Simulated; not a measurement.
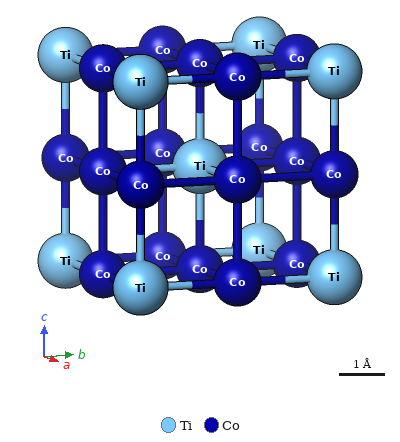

The input geometry (ball-and-stick view of the cell 2 times as large as that of the calculation, set on its symmetry axes, seen slightly off an axis). An atom can appear more than once, as a periodic image. Near neighbours in the periodic cell (some may lie outside the picture): Ti has 6 Co at 2.36 Å; Co has 4 Co at 2.36 Å and 2 Ti at 2.36 Å.

## TiCo3: band-structure calculation

System: TiCo3 (4 atoms in the cell).
Method: DFT PBE, scalar-relativistic, plane waves, PAW, spin-polarised.

The structure was made by a generator, so it may or may not be a known phase. Figures and captions count atoms from 1; the log counts them from 0 in places.

What the program printed
```
Warning: checkpoint.read: spin seed differs: saved 0998ba5a8c8f…, current 66f4f4365b6d…; the loaded state replaces the seed-built initial guess (but the starting_ns of a DFT+U solve that opens without the state's occupation matrices), so the run may converge into the producing seed's basin, or, where the symmetry group that follows from this deck's starting moments and starting_ns does not hold the saved magnetisation, lose that magnetisation at its first build. Where atoms have moved since the state was saved, this difference can also decide whether moments are moved with them. A self-consistent run of this deck without the state starts from its starting moments and, under a DFT+U term, its starting_ns
scf.n_extra_bands = 10 over 32 filled bands (N_el = 63.0): the run solves 42 bands
Engine: dft, x86_64-unknown-linux-gnu
Pseudopotentials: kind: paw
Pseudopotential: Ti, paw, valence charge 12, recommended cutoff 420 eV (normal), Ti.paw
Pseudopotential: Co, paw, valence charge 17, recommended cutoff 420 eV (normal), Co.paw
Functional definition: PBE
  parameter kappa = 0.804
  parameter beta = 0.06672455060314922
  exchange = pbe_x(kappa = kappa, mu = beta*pi^2/3)
  correlation = pbe_c(beta = beta)
Crystal: 4 atoms, lattice volume = 52.382 Å³
Basis set: ecut = 420 eV, 1055 PW (Γ), exchange–correlation on 60×60×60 points (8 copies of the dense FFT grid, shifted against one another)
Bands: 42, of which v1, the nominal top of the filled ones, is band 32 counted from 1 (31 counted from 0)
Symmetry: 48 space group operations
Space group: Im-3m (ITA 229), of the structure as read, at distance tolerance 3.7e-5 Å
Magnetic group: BNS 229.140 (UNI 1642), of the structure as read, at distance tolerance 3.7e-5 Å
k-points: 104 of 2744
Non-local potential: Ti, projectors of the file, l = 0: 3, l = 1: 2, l = 2: 3, l = 3: 1
Non-local potential: Co, projectors of the file, l = 0: 3, l = 1: 2, l = 2: 3, l = 3: 1
PAW form: soft (Blöchl's): semilocal exchange-correlation on the pseudo side does not see the compensation charge
PAW one-centre angular grid: Ti, 590 points (default); XC on 64 Gauss nodes
PAW one-centre angular grid: Co, 590 points (default); XC on 64 Gauss nodes
Initial density: read from a saved state, or passed on in memory by an earlier SCF of this step, an earlier step, the calling program or the single point that the run made first
Stability of the state it starts from, as read at its close in the collinear treatment: not read negative (Ritz values of 1 − χ₀K, real part plus size of imaginary part, from 0.27 to 0.94, by its mixing steps under the symmetry group of the SCF that read it); its run was given moments
Starting moments: Σ|m| = 3.98 μB on 4 of 4 sites; this step starts from the density that it was given
Initial wavefunctions: pseudopotential atomic-orbital guess
Functional: x = pbe(κ = 0.804, μ = 0.2195149727645171), c = pbe(β = 0.06672455060314922)
iter 1 solved again at ethr=3.41e-8 eV; its pass at ethr=3.10e-3 eV (dr2=2.15e-5 eV) is discarded
SCF iter   1: F=—  HF=-17876.411521 eV  |F-HF|=—  |Δ(HF+E_count)|=         —  Δρ=8.25e-7 (↑3.10e-7 ↓8.25e-7)  dr2=6.04e-10  dr2_m=4.38e-11  M=2.664 μB ∫|m|=3.897 μB  β_m=0.30  ethr=3.41e-8  ⟨swp⟩=3.8  Hψ=53577  notcnv=0
eigensolver tolerance schedule: the retry pair's looser diagonalisation over-reported the residual by 35600.16 of it (diagonalisation noise at 0.64 of the residual, at the tolerance the schedule requests for it); recorded, not acted on — ethr = c·dr2/N_el stays at c = 1.0e-1
preconditioner: auto → Kerker (q_TF=auto, 2.814 Å⁻¹)  [metal: Δε(μ)=0.002 eV  Ē_g=5.428 eV  σ=0.100 eV  W_gap=0.01  n_scr=18 (ndim 8)  ℏωp=28.6 eV  f_vac=0.000  D(μ)=5.25/eV (n_scr^D=78)]
spin=Collinear: Kerker preconditioning applied to the charge; magnetization (m = ρ↑ − ρ↓) channel mixes plain (no charge-response kernel on spin).
SCF iter   2: F=-17876.411521 eV  HF=-17876.411521 eV  |F-HF|=1.57e-9  |Δ(HF+E_count)|=   5.56e-9  Δρ=1.15e-6 (↑6.93e-7 ↓1.15e-6)  dr2=1.63e-9  dr2_m=2.72e-11  M=2.664 μB ∫|m|=3.897 μB  ethr=1.00e-12  ⟨swp⟩=9.8  Hψ=53610  notcnv=0
SCF 1 converged in 2 iterations: F = -17876.411521 eV  dr2 = 1.63e-9
  greatest PAW one-centre occupation: 1.001 electrons in one spin orbital (limit 2), on the Co atom at site 2 (counted from 0), in its partial waves of l = 1
NSCF: frozen V_eff on 86 k-points
NSCF: frozen V_eff on 165 k-points
SCF converged after 2 iterations
Magnetization: 2.6636 μB (32.8318 up, 30.1682 down)
Absolute magnetization: 3.8978 μB (∫|ρ↑−ρ↓|, with the PAW one-centre terms)
Spin contamination: 0.2038 ħ² per cell (⟨S²⟩ above its minimum at these occupations)
Per-site moments (μB) at R_I (Å): [(-0.3720016435146599, 0.97229244077625), (1.0784297139649799, 0.97229244077625), (1.07842971396498, 0.97229244077625), (1.0784297139649797, 0.97229244077625)]
Free energy (F): -17876.411521 eV
Harris-Foulkes:  -17876.411521 eV  (|F-HF|=1.57e-9)
Internal energy: -17876.385253 eV  (E = F + TS)
E sigma→0 (E₀):  -17876.398387 eV
Entropy (-TS):   -0.026268 eV (-6.567 meV/atom)
Fermi energy:    15.939968 eV
--- Per-component energies (eV) ---
  E_band       = -1001.011813
  E_kinetic    = 1643.037697
  E_local      = -10445.566865  (includes V_loc(G=0)·N_el)
  E_nonlocal   = 1380.564009
  E_hartree    = 4407.934192
  E_xc         = -573.897624
  E_vxc        = -736.693003  (∫ρ·V_xc dr)
  E_paw        = -5604.138279  (= ΣΔE_a)
  E_vpaw       = -1658.225740  (= ΣTr[D̂ρ^β])
  E_aug_tail   = 0.000231  (compensation charges beyond the density's cutoff)
  E_ewald      = -8684.318614
  E_smearing   = -0.026268  (= −TS)
  E_closure    = -0.000000  (closes the sum)
  Σ components = -17876.411521   (vs F -17876.411521, Δ=0.00e0)
--- Forces (eV/Å), atoms counted from 1 ---
  atom   1  Ti     0.00000000    -0.00000000    -0.00000000
  atom   2  Co     0.00000000    -0.00000000     0.00000000
  atom   3  Co     0.00000000     0.00000000    -0.00000000
  atom   4  Co     0.00000000    -0.00000000     0.00000000
  max |Σ_I F_I| component: 2.65e-28 eV/Å
--- Stress (GPa, compression-positive) ---
        0.004279      -0.000000      -0.000000
        0.000000       0.004279      -0.000000
        0.000000       0.000000       0.004279
  P = ⅓ Tr σ = 0.0043 GPa (0.043 kbar)
--- Band table (eV; the first three rows and the last of 208) ---
  k-point 0 ↑: bands = ["-79.6459", "-79.5905", "-79.5905", "-43.1269", "-43.1269", "-43.1269", "-42.8409", "-42.8409", "-42.8409", "-42.7570", "-42.7570", "-42.7570", "-40.9676", "-17.2559", "-17.2559", "-17.2559", "8.1458", "11.2823", "11.2823", "11.2823", "12.2520", "12.2520", "13.2676", "13.3787", "13.3787", "14.5648", "14.5648", "14.5648", "14.8876", "14.8876", "14.8876", "16.4391", "18.0295", "18.0295", "18.0295", "18.7813", "18.7813", "20.3446", "20.3446", "20.3446", "22.2808", "22.2808"]
  k-point 1 ↑: bands = ["-79.6452", "-79.5910", "-79.5904", "-43.1269", "-43.1233", "-43.1232", "-42.8446", "-42.8443", "-42.8407", "-42.7585", "-42.7571", "-42.7569", "-40.9660", "-17.2577", "-17.2569", "-17.2562", "8.2233", "11.3155", "11.3170", "11.3248", "12.2703", "12.2849", "13.2752", "13.3826", "13.4141", "14.5341", "14.5429", "14.5461", "14.8537", "14.8691", "14.8732", "16.3398", "17.8847", "17.9221", "18.0178", "18.5546", "18.5970", "20.4639", "20.4697", "20.5304", "22.0798", "22.2029"]
  k-point 2 ↑: bands = ["-79.6434", "-79.5928", "-79.5905", "-43.1269", "-43.1130", "-43.1124", "-42.8552", "-42.8544", "-42.8402", "-42.7630", "-42.7577", "-42.7569", "-40.9615", "-17.2627", "-17.2598", "-17.2572", "8.4529", "11.4139", "11.4181", "11.4455", "12.3235", "12.3827", "13.2547", "13.4357", "13.5153", "14.4508", "14.4534", "14.4808", "14.7558", "14.8373", "14.8415", "16.0720", "17.3857", "17.6725", "17.9847", "18.2082", "18.2694", "20.1695", "20.7451", "20.8521", "21.9987", "22.0803"]
  k-point 103 ↓: bands = ["-78.3459", "-78.3459", "-78.2910", "-41.7851", "-41.7851", "-41.7851", "-41.7244", "-41.7244", "-41.7244", "-41.4638", "-41.4638", "-41.4638", "-41.3597", "-17.6642", "-17.6642", "-17.6642", "12.0608", "12.0608", "13.0898", "13.2418", "13.2418", "13.2418", "13.3334", "13.3963", "13.3963", "14.8571", "14.8571", "14.8571", "15.4477", "15.4477", "15.4477", "16.1910", "16.1910", "16.1910", "18.0923", "18.0923", "18.2513", "18.2513", "18.2513", "21.6109", "22.0984", "22.0984"]
--- Löwdin populations: 4 sites ---
  site symbol       q [e]    m [muB]
     0     Ti     11.7500    -0.5884
     1     Co     16.8473     1.1069
     2     Co     16.8473     1.1069
     3     Co     16.8473     1.1069
  spilling = 0.011238 (of n_electrons = 63.000000)
--- Bader charges: 4 sites ---
  site symbol  charge [e]  shift [e]    m [muB]
     0     Ti      1.1888     0.0024    -0.4674
     1     Co     -0.3962     0.0008     1.0436
     2     Co     -0.3962     0.0008     1.0436
     3     Co     -0.3962     0.0008     1.0436
  estimated error of the sums over rays = 5.6e-4 e
```

File bader_charges.tsv
```
# site	symbol	x_ang	y_ang	z_ang	partial_charge_e	electrons	volume_ang3	relative_density_drop	shared_charge_e	partial_wave_shift_e	spin_moment_mub
# quadrature_error_electrons = 5.6e-4
0	Ti	0.0000	0.0000	0.0000	1.18875	20.81125	10.36	-	1.18875	0.00240	-0.46736
1	Co	2.3571	0.0000	0.0000	-0.39624	27.39624	14.01	-	-0.39624	0.00080	1.04364
2	Co	0.0000	2.3571	0.0000	-0.39624	27.39624	14.01	-	-0.39624	0.00080	1.04364
3	Co	0.0000	0.0000	2.3571	-0.39624	27.39624	14.01	-	-0.39624	0.00080	1.04364
```

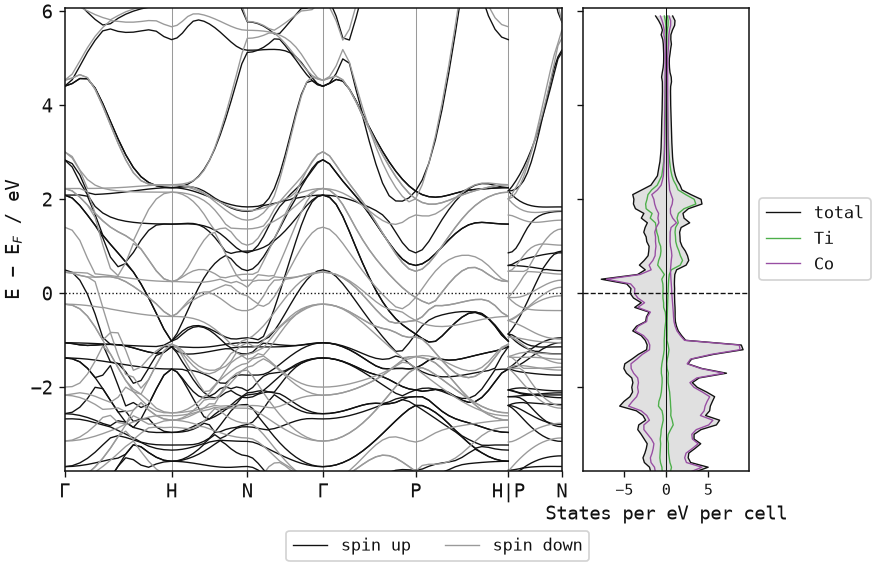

Band structure along Γ–H–N–Γ–P–H|P–N and density of states (projected on Löwdin-orthogonalised atomic shells), with energies from the Fermi level. Bands cross the Fermi level: a metal at this level of theory.

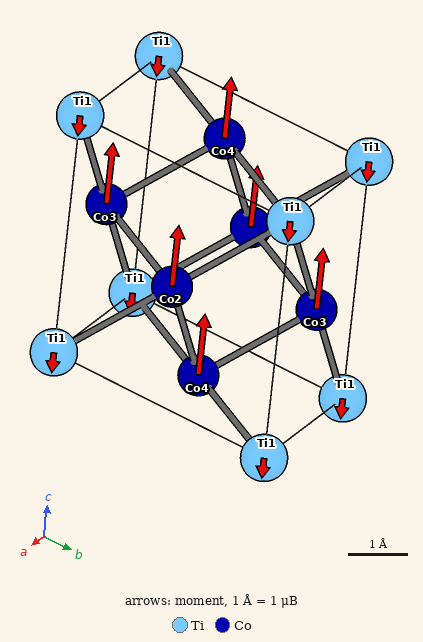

Magnetic moments of the sites as red arrows (ball-and-stick view of the cell of the calculation, seen slightly off an axis; atoms are numbered from 1 in the order of the input); small moments hardly show. The run is collinear, so the axis drawn is arbitrary. Site moments: all 3 Co atoms (1.08 μB); Ti1 (−0.37 μB). They are counted near the atoms and needn't add up to the moment of the cell.

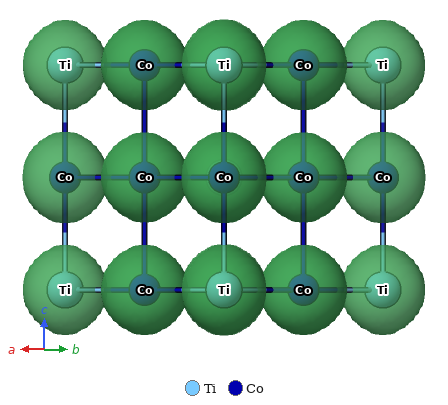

Isosurface of the valence pseudo-density at 0.6 e/Å³ (green), seen along [110]. Sticks mark near contacts. The outline is the cell set on symmetry axes of the magnetic structure. At this value the density breaks into separate islands; it holds about 85 % of the electrons treated as valence (semicore included). It is pinched off along the Ti–Co (2.36 Å) and Co–Co (2.36 Å) contacts. On the grid the lowest density along these lines, outside the cores, is 0.4 e/Å³ (Ti–Co, 2.36 Å) and 0.41 e/Å³ (Co–Co, 2.36 Å). The plotted fields are those of the smooth pseudo-waves, so they aren't physical inside the PAW spheres.

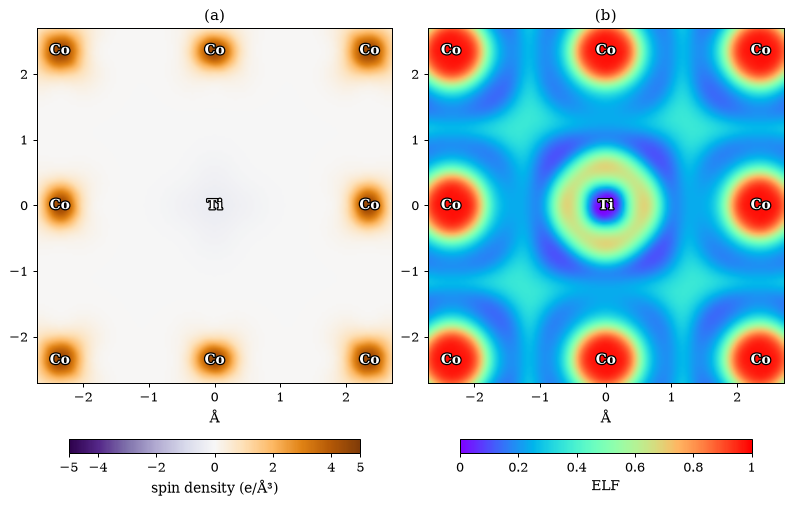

(a) spin density; (b) electron localisation function on the (100) plane of the conventional cell of the magnetic structure. Atoms in the plane: Ti and Co. Ti–Co (2.36 Å): the ELF is about 0.20 at the midpoint (no localised pair between them). Co–Co (2.36 Å): the ELF is about 0.25 at the midpoint; no shared electron pair. The strong features right at Ti and Co lie inside the PAW spheres (semicore, d or f shells) and say nothing about bonding. The largest spin moments sit on Ti: −0.4 μB (×2); Co: +1.1 μB (×6) in one cell of 8 atoms: ferrimagnetic. The cell of the calculation (4 atoms) carries 2.7 μB net.

The run was set up as follows.

Input file
```yaml
crystal:
  lattice:
    - [-2.3570725837, 2.3570725837, 2.3570725837]
    - [2.3570725837, -2.3570725837, 2.3570725837]
    - [2.3570725837, 2.3570725837, -2.3570725837]
  atoms:
    - { symbol: Ti, position: [0.0, 0.0, 0.0], spin: -0.41 }
    - { symbol: Co, position: [0.0, 0.5, 0.5], spin: 1.19 }
    - { symbol: Co, position: [0.5, 0.0, 0.5], spin: 1.19 }
    - { symbol: Co, position: [0.5, 0.5, 0.0], spin: 1.19 }
basis:
  ecutwfc: 420
kpoints:
  mp_grid: { grid: [14, 14, 14] }
  band_path:
    path:
      - [[0.0, 0.0, 0.0], [0.5, -0.5, 0.5], [0.0, 0.0, 0.5], [0.0, 0.0, 0.0], [0.25, 0.25, 0.25], [0.5, -0.5, 0.5]]
      - [[0.25, 0.25, 0.25], [0.0, 0.0, 0.5]]
    npoints: 14
hamiltonian:
  xc: pbe
scf:
  occupations: { method: gaussian, width: 0.1 }
  n_extra_bands: 10
output:
  forces: true
  stress: true
  eigenvalues: true
  populations: true
  dos: { projected: true, de: 0.02, nscf_kmesh: { grid: [17, 17, 17] } }
  bader: true
  write_density: true
  write_potential: true
  elf: true
  volumetric_format: npy
magnetization:
  spin_polarized: true
checkpoint:
  read: start.run
  write: ck
  compress: false
  write_wavefunctions: false
  write_every: 100000
```

Launched with:
```bash
dft run input.yaml --threads 1 --pin off --max-ram 2560MiB --backend cpu --events-out ev --progress --plain --runs-dir out
```

Key numbers

- outcome: converged
- space group (tolerance 0.01 Å): Im-3m (229)
- electrons treated: 63
- free energy: −17876.4115 eV
- Fermi energy: 15.940 eV
- gap on the k-point mesh: none (metallic)
- net moment of the cell: 2.66 μB
- integrated absolute moment: 3.90 μB
- pressure: 0.00 GPa
- largest force (length of the vector): under 0.001 eV/Å
- hardware: 1 thread of Intel Xeon (Sapphire Rapids), 32 GiB of memory available, shared host
- wall time: 81 s
- peak memory: 0.7 GiB

Remarks

Warnings of the run: no lower state was ruled out.
